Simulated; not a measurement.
# KCl: one crystal by all-electron and frozen-core methods

Does the method matter for KCl? The same cell, functional and mesh are run with all-electron LAPW, frozen-core PAW and all-electron PAW on datasets made for the crystal.

Program: an electronic-structure code. Level of theory: DFT PBEsol, scalar-relativistic. These are calculated values, not measurements.

**The experiment to reproduce.**

From a printed reference work, monograph, for a bulk crystal of KCl: band gap 8.68 eV.

The runs below are set against these values where they give the same quantity.

### Step 1. Starting point

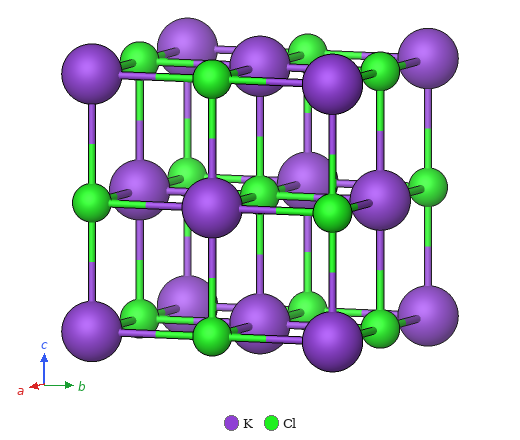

Start, viewed slightly off an axis; potassium purple, chlorine green. Atoms on the faces are drawn again on the opposite ones. The cell drawn here is the conventional one.

As a file:

```
CELL_PARAMETERS angstrom
0.00000 3.15610 3.15610
3.15610 0.00000 3.15610
3.15610 3.15610 0.00000
ATOMIC_POSITIONS crystal
K 0.00000 0.00000 0.00000
Cl 0.50000 0.50000 0.50000
```

The structure is an experimental refinement, used without relaxation.

Atoms are numbered in the order of the input: K1, Cl2.

### Step 2. All-electron LAPW

input.yaml

```yaml
crystal:
  lattice:
    - [0.0, 3.1561, 3.1561]
    - [3.1561, 0.0, 3.1561]
    - [3.1561, 3.1561, 0.0]
  atoms:
    - { symbol: K, position: [0.0, 0.0, 0.0] }
    - { symbol: Cl, position: [0.5, 0.5, 0.5] }
kpoints:
  mp_grid: { grid: [7, 7, 7] }
  band_path:
    path:
      - [0.0, 0.0, 0.0]
      - [0.5, 0.0, 0.5]
      - [0.625, 0.25, 0.625]
      - [0.375, 0.375, 0.75]
      - [0.0, 0.0, 0.0]
      - [0.5, 0.5, 0.5]
      - [0.5, 0.25, 0.75]
      - [0.5, 0.0, 0.5]
    npoints: 14
scf:
  occupations: { method: fermi_dirac, width: 0.03 }
hamiltonian:
  xc: pbesol
  pseudopotentials: { kind: all_electron, lapw: { basis_error: 0.0005 } }
output:
  forces: true
  stress: true
  eigenvalues: true
  populations: true
  dos: { projected: true, de: 0.2, e_range: [-14, 8] }
```

Launch:

```
dft run input.yaml --threads 1 --pin off --max-ram 3072MiB --backend cpu --events-out ev --progress --plain --runs-dir out
```

Log:

```text
K: projections on atomic orbitals take those of the free atom 1s2 2s2 2p6 3s2 3p6 4s1, of charge +0.00 (hamiltonian.pseudopotentials.projection_atoms)
Cl: projections on atomic orbitals take those of the free atom 1s2 2s2 2p6 3s2 3p5, of charge +0.00 (hamiltonian.pseudopotentials.projection_atoms)
LAPW: plane waves up to 6.278 Å⁻¹, error target 5.0e-4 eV per atom; small_component_spin mean_spin; Cl in spheres of 1.552 Å, 15 of its electrons in bands, Dirac shells []; K in spheres of 1.604 Å, 9 of its electrons in bands, Dirac shells []
Engine: dft
Pseudopotentials: kind: all_electron
Pseudopotential: K, LAPW, valence charge 9, Koelling and Harmon's equation, gaussian nucleus
Pseudopotential: Cl, LAPW, valence charge 15, Koelling and Harmon's equation, gaussian nucleus
Functional definition: PBEsol
  exchange = pbesol_x
  correlation = pbesol_c
Crystal: 2 atoms, lattice volume = 62.876 Å³
Basis set: ecut = 150.17375586120508 eV, 259 PW (Γ), exchange–correlation at level 2
Bands: 16, of which v1, the nominal top of the filled ones, is band 12 counted from 1 (11 counted from 0)
Symmetry: 48 space group operations
Space group: Fm-3m (ITA 225), of the structure as read, at distance tolerance 4.0e-5 Å
k-points: 20 of 343
Non-local potential: K, projectors of the file, none
Non-local potential: Cl, projectors of the file, none
Initial density: superposition of atomic densities (chi_scale 0.1, normalization cell, long waves kept (reshape's long-wave potential 0.00 eV rms))
Initial wavefunctions: plane waves of lowest kinetic energy (no species holds an atomic orbital)
Functional: x = pbesol(κ = 0.804, μ = 0.12345679012345678), c = pbesol(β = 0.046)
iter 1 solved again at ethr=1.86e-3 eV; its pass at ethr=1.00e-1 eV (dr2=4.47e-1 eV) is discarded
SCF iter   1: F=—  HF=-28906.383699 eV  |F-HF|=—  |Δ(HF+E_count)|=         —  Δρ=1.73e-2  dr2=4.46e-1  ethr=1.86e-3  ⟨swp⟩=2.0  Hψ=2137  notcnv=0
preconditioner: auto → none  [insulator: Δε(μ)=5.688 eV  Ē_g=15.265 eV  σ=0.030 eV  W_gap=1.00  n_scr=14 (ndim 8)  ℏωp=17.5 eV  f_vac=0.000  D(μ)=0.00/eV (n_scr^D=0)  ε∞_Penn≈2.3]
iter 2 solved again at ethr=7.00e-5 eV; its pass at ethr=1.86e-3 eV (dr2=1.68e-2 eV) is discarded
SCF iter   2: F=—  HF=-28906.123142 eV  |F-HF|=—  |Δ(HF+E_count)|=   2.61e-1  Δρ=3.58e-3  dr2=1.68e-2  ethr=7.00e-5  ⟨swp⟩=2.0  Hψ=1777  notcnv=0
SCF iter   3: F=—  HF=-28906.122918 eV  |F-HF|=—  |Δ(HF+E_count)|=         —  Δρ=2.65e-3  dr2=1.03e-2  ethr=7.00e-5  ⟨swp⟩=2.6  Hψ=1075  notcnv=0
the basis was enlarged: its passes take 70.0 KiB over the memory plan, 1 of 1 planned eigensolver slots
SCF iter   4: F=—  HF=-28906.128577 eV  |F-HF|=—  |Δ(HF+E_count)|=   5.66e-3  Δρ=7.64e-4  dr2=8.41e-4  ethr=4.29e-5  ⟨swp⟩=2.8  Hψ=1084  notcnv=0
SCF iter   5: F=—  HF=-28906.129366 eV  |F-HF|=—  |Δ(HF+E_count)|=   7.89e-4  Δρ=1.30e-4  dr2=2.38e-5  ethr=3.50e-6  ⟨swp⟩=3.0  Hψ=1080  notcnv=0
SCF iter   6: F=-28906.129399 eV  HF=-28906.129398 eV  |F-HF|=6.50e-8  |Δ(HF+E_count)|=   3.25e-5  Δρ=5.88e-6  dr2=4.81e-8  ethr=9.90e-8  ⟨swp⟩=3.0  Hψ=1020  notcnv=0
SCF 1 converged in 6 iterations: F = -28906.129399 eV  dr2 = 4.81e-8
NSCF: frozen V_eff on 99 k-points
SCF converged after 6 iterations
Free energy (F): -28906.129399 eV
Harris-Foulkes:  -28906.129398 eV  (|F-HF|=6.50e-8)
Internal energy: -28906.129399 eV  (E = F + TS)
E sigma→0 (E₀):  -28906.129399 eV
Fermi energy:    3.691319 eV
--- Per-component energies (eV) ---
  E_band       = -1693.209728
  E_kinetic    = 29077.907099
  E_xc         = -1637.010121
  E_electrostatic = -56347.026377  (all electrons and nuclei)
  E_smearing   = -0.000000  (= −TS)
  E_closure    = 0.000000  (closes the sum)
  E_atoms      = -28899.147947  (free atoms, spherical and without spin; not in F)
  Σ components = -28906.129399   (vs F -28906.129399, Δ=0.00e0)
  Basis errors (estimates in eV, not in F): energy 2.3e-4 per atom: plane waves 2.1e-4 (1.1e-4 summed), levels above the bands 1.5e-97, relativity 2.0e-8, radial functions 2.1e-5, core shells 4.3e-7; eigenvalues (radial functions only) 4.2e-6; not estimated: angular momenta, meshes, grids; target (lapw.basis_error) 5.0e-4; muffin-tin radii Cl 1.552 Å, K 1.604 Å
--- Forces (eV/Å), atoms counted from 1 ---
  atom   1  K     -0.00000000     0.00000000    -0.00000000
  atom   2  Cl     0.00000000     0.00000000     0.00000000
  max |Σ_I F_I| component: 6.16e-32 eV/Å
--- Stress (GPa, compression-positive) ---
       -0.557376       0.000000       0.000000
        0.000000      -0.557376       0.000000
        0.000000       0.000000      -0.557376
  P = ⅓ Tr σ = -0.5574 GPa (-5.574 kbar)
--- Band table (eV; the first three rows and the last of 20) ---
  k-point 0: bands = ["-241.5056", "-180.7133", "-180.7133", "-180.7133", "-25.9004", "-10.9168", "-9.4276", "-9.4276", "-9.4276", "1.1625", "1.1625", "1.1625", "6.1599", "9.4360", "9.4360", "9.4360"]
  k-point 1: bands = ["-241.5056", "-180.7133", "-180.7133", "-180.7133", "-25.8984", "-10.9542", "-9.4294", "-9.4294", "-9.3804", "0.9167", "1.0973", "1.0973", "6.6417", "9.2807", "9.6887", "9.6887"]
  k-point 2: bands = ["-241.5056", "-180.7133", "-180.7133", "-180.7133", "-25.8939", "-11.0311", "-9.4334", "-9.4334", "-9.2808", "0.4535", "0.9575", "0.9575", "7.6902", "9.2156", "10.3940", "10.3940"]
  k-point 19: bands = ["-241.5056", "-180.7133", "-180.7133", "-180.7133", "-25.8869", "-10.9252", "-9.5326", "-9.4967", "-9.3409", "0.5748", "0.6497", "0.7952", "8.7442", "9.4369", "10.5147", "10.9426"]
--- Löwdin populations: 2 sites ---
  site symbol       q [e]
     0      K     18.2449
     1     Cl     17.6989
  spilling = 0.001561 (of n_electrons = 36.000000)
```

It took 4 s on 1 thread of Intel Xeon 6975P-C (Granite Rapids), shared host; peak memory 0.28 GiB.

In short: pressure -0.56 GPa; gap 5.00 eV, direct at Γ.

Levels at the path's labelled points, in eV from the valence-band top:

```tsv
point	band 9	band 10	band 11	band 12	band 13	band 14	band 15
Γ	-10.59	0.00	0.00	0.00	5.00	8.27	8.27
X	-10.65	-0.67	-0.23	-0.23	6.40	8.18	9.85
U	-10.54	-0.57	-0.56	-0.29	7.14	8.90	9.14
K	-10.54	-0.57	-0.56	-0.29	7.14	8.90	9.14
Γ	-10.59	0.00	0.00	0.00	5.00	8.27	8.27
L	-10.36	-1.07	-0.33	-0.33	7.39	8.45	10.42
W	-10.50	-0.49	-0.48	-0.48	7.89	7.89	9.29
X	-10.65	-0.67	-0.23	-0.23	6.40	8.18	9.85
```

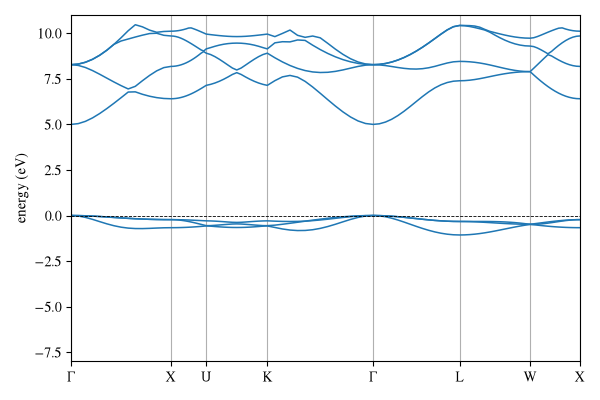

The leg U–K joins two equivalent points. Bands along the path, counted from its valence-band top.

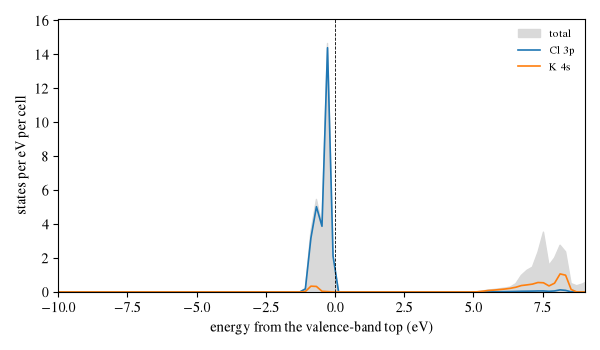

Density of states, total and projected.

### Step 3. Frozen-core PAW

input.yaml, as its differences from that of step 2:

```diff
@@ -25,3 +25,3 @@
   xc: pbesol
-  pseudopotentials: { kind: all_electron, lapw: { basis_error: 0.0005 } }
+  pseudopotentials: { kind: paw }
 output:
@@ -30,3 +30,9 @@
   eigenvalues: true
+  efg: { contact_densities: true }
   populations: true
+  bader: true
   dos: { projected: true, de: 0.2, e_range: [-14, 8] }
+  write_density: true
+  write_potential: true
+  elf: true
+  volumetric_format: npy
```

Launch:

```
dft run input.yaml --threads 1 --pin off --max-ram 3072MiB --backend cpu --events-out ev --progress --plain --runs-dir out
```

Log, shortened:

```text
[...]
Pseudopotentials: kind: paw
Pseudopotential: K, paw, valence charge 9, recommended cutoff 420 eV (normal)
Pseudopotential: Cl, paw, valence charge 7, recommended cutoff 420 eV (normal)
[... 1 set-up line as earlier in the session ...]
[...]
Crystal: 2 atoms, lattice volume = 62.876 Å³
Basis set: ecut = 420 eV, 1243 PW (Γ), exchange–correlation on 60×60×60 points (8 copies of the dense FFT grid, shifted against one another)
Bands: 12, of which v1, the nominal top of the filled ones, is band 8 counted from 1 (7 counted from 0)
[... 2 set-up lines as earlier in the session ...]
k-points: 20 of 343
[...]
SCF iter   1: F=—  HF=-2580.740620 eV  |F-HF|=—  |Δ(HF+E_count)|=         —  Δρ=3.09e-3  dr2=8.07e-3  ethr=1.77e-3  ⟨swp⟩=6.2  Hψ=1525  notcnv=0
[...]
  P = ⅓ Tr σ = -0.5561 GPa (-5.561 kbar)
--- PAW observables at the nuclei: V_zz in 10²¹ V/m², potentials from the cell's mean, atoms counted from 1 ---
  atom   1  K  V_zz =    -0.000000   η = 0.0000   by run symmetry: forbidden
            electrostatic potential = -2062.278256 V   contact ρ = 34665.401547 e/Å³
  atom   2  Cl V_zz =    +0.000000   η = 0.0000   by run symmetry: forbidden
            electrostatic potential = -1772.613569 V   contact ρ = 24015.946791 e/Å³
--- Band table (eV; the first three rows and the last of 20) ---
  k-point 0: bands = ["-26.3366", "-11.3540", "-9.8652", "-9.8652", "-9.8652", "0.7265", "0.7265", "0.7265", "5.7241", "9.0004", "9.0004", "9.0004"]
[...]
--- Löwdin populations: 2 sites ---
  site symbol       q [e]
     0      K      8.2394
     1     Cl      7.7022
  spilling = 0.003651 (of n_electrons = 16.000000)
--- Bader charges: 2 sites ---
  site symbol  charge [e]  shift [e]
     0      K      0.8363     0.0000
     1     Cl     -0.8363     0.0000
  estimated error of the sums over rays = 9.3e-5 e
```

Run time: 7 s. Hardware: 1 thread of Intel Xeon 6975P-C (Granite Rapids), shared host; peak memory 0.39 GiB.

This run gives: pressure -0.56 GPa; gap 5.00 eV, direct at Γ.

```tsv
atom	Bader charge (e)	basin volume (Å³)
K1	+0.84	22.05
Cl2	-0.84	40.52
```

The fields are shown in the conventional cell of this run's space group, carried over from its grid by interpolation.

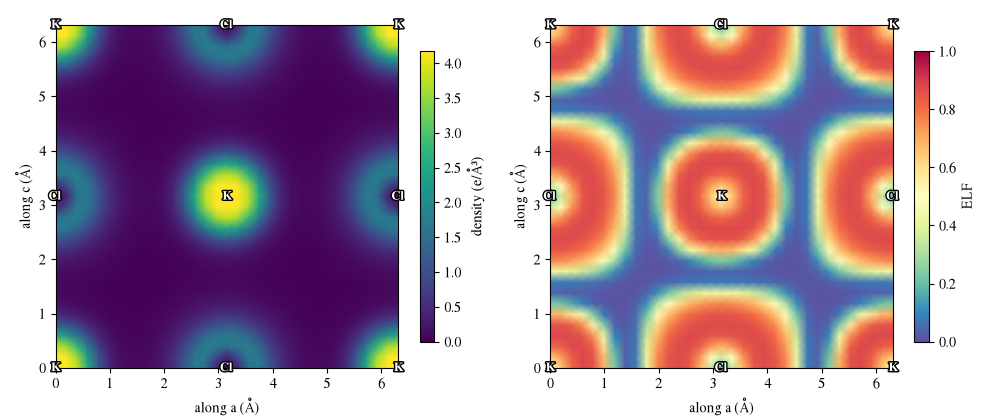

Density (left) and ELF (right) in a lattice plane of the grid's cell (edges 6.31 and 6.31 Å, at 0.000 of the third edge), which holds K and Cl. Only atoms in the plane are labelled. Both are smooth fields of the valence electrons: close to the nuclei they are not physical.

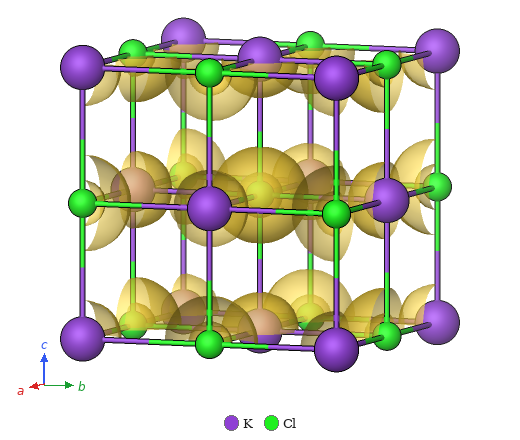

Surface of ELF = 0.81, drawn in one cell.

The highest ELF values outside the cores: 0.87 in the shell around Cl, 0.8 Å from Cl.

### Step 4. All-electron PAW on datasets made for the crystal

input.yaml, as its differences from that of step 3:

```diff
@@ -20,3 +20,3 @@
       - [0.5, 0.0, 0.5]
-    npoints: 14
+    npoints: 8
 scf:
@@ -25,3 +25,3 @@
   xc: pbesol
-  pseudopotentials: { kind: paw }
+  pseudopotentials: { kind: all_electron, datasets: crystal }
 output:
@@ -31,8 +31 @@
   efg: { contact_densities: true }
-  populations: true
-  bader: true
-  dos: { projected: true, de: 0.2, e_range: [-14, 8] }
-  write_density: true
-  write_potential: true
-  elf: true
-  volumetric_format: npy
```

Launch:

```
dft run input.yaml --threads 1 --pin off --max-ram 3072MiB --backend cpu --events-out ev --progress --plain --runs-dir out
```

Log, shortened:

```text
[...]
[... 1 set-up line as earlier in the session ...]
Pseudopotential: K, paw, valence charge 9, recommended cutoff 220 eV (normal), Koelling and Harmon's equation, gaussian nucleus
Pseudopotential: Cl, paw, valence charge 7, recommended cutoff 220 eV (normal), Koelling and Harmon's equation, gaussian nucleus
[... 1 set-up line as earlier in the session ...]
[...]
Crystal: 2 atoms, lattice volume = 62.876 Å³
Basis set: ecut = 220 eV, 459 PW (Γ), exchange–correlation on 48×48×48 points (8 copies of the dense FFT grid, shifted against one another)
Bands: 12, of which v1, the nominal top of the filled ones, is band 8 counted from 1 (7 counted from 0)
[... 2 set-up lines as earlier in the session ...]
k-points: 20 of 343
[...]
--- Forces (eV/Å), atoms counted from 1 ---
  atom   1  K     -0.00000000     0.00000000     0.00000000
  atom   2  Cl     0.00000000    -0.00000000    -0.00000000
[...]
--- Stress (GPa, compression-positive) ---
       -0.557528       0.000000      -0.000000
        0.000000      -0.557528       0.000000
       -0.000000       0.000000      -0.557528
  P = ⅓ Tr σ = -0.5575 GPa (-5.575 kbar)
--- PAW observables at the nuclei: V_zz in 10²¹ V/m², potentials from the cell's mean, atoms counted from 1 ---
  atom   1  K  V_zz =    -0.000000   η = 0.0000   by run symmetry: forbidden
            electrostatic potential = -2060.853030 V   contact ρ = 34705.464016 e/Å³
  atom   2  Cl V_zz =    -0.000000   η = 0.0000   by run symmetry: forbidden
            electrostatic potential = -1771.170030 V   contact ρ = 24040.579603 e/Å³
--- Band table (eV; the first three rows and the last of 20) ---
  k-point 0: bands = ["-25.9007", "-10.9169", "-9.4279", "-9.4279", "-9.4279", "1.1624", "1.1624", "1.1624", "6.1602", "9.4362"]
[...]
```

Wall time 4.6 s (1 thread of Intel Xeon 6975P-C (Granite Rapids), shared host); peak memory 0.4 GiB.

In short: pressure -0.56 GPa; gap 5.00 eV, direct at Γ.

```tsv
atom	contact density (e/Å³)
K1	34705.46
Cl2	24040.58
```

### Step 5. Comparison

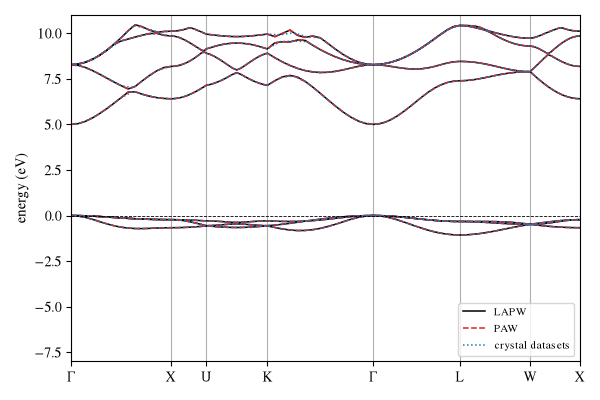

The leg U–K joins two equivalent points. Bands of 3 runs (LAPW; PAW; crystal datasets) drawn together, counted from each run's valence-band top.

```
          method  pressure (GPa)  gap (eV)  SCF cycles, all passes
            LAPW           -0.56      5.00                       6
             PAW           -0.56      5.00                       6
crystal datasets           -0.56      5.00                       7
```

### Step 6. Results

```
           quantity                                              value
           pressure  LAPW -0.56, PAW -0.56, crystal datasets -0.56 GPa
         gap (LAPW)                               5.00 eV, direct at Γ
Bader charges (PAW)                              K1 +0.84, Cl2 -0.84 e
  highest ELF (PAW)                               0.87, 0.79 Å from Cl
```

What this shows: At this geometry the cell is under tension of 0.6 GPa, so it would shrink if let go. The gap is 5.00 eV, direct at Γ. It is the Kohn-Sham gap of a semilocal functional, which mostly lies below the gap found in experiment. Against the measured gap of KCl, 8.68 eV (a printed reference work, monograph), the calculated 5.00 eV is off by -42.4 %. Semilocal functionals fall short of gaps. The calculation has no temperature and no excitons. The top eV of the valence band is mostly Cl 3p (97 % of the projected weight). The projection holds only the free atom's occupied shells (K 4s, Cl 3p in this range). PAW lies less than 0.01 GPa from LAPW in pressure and less than 0.01 eV in the gap.
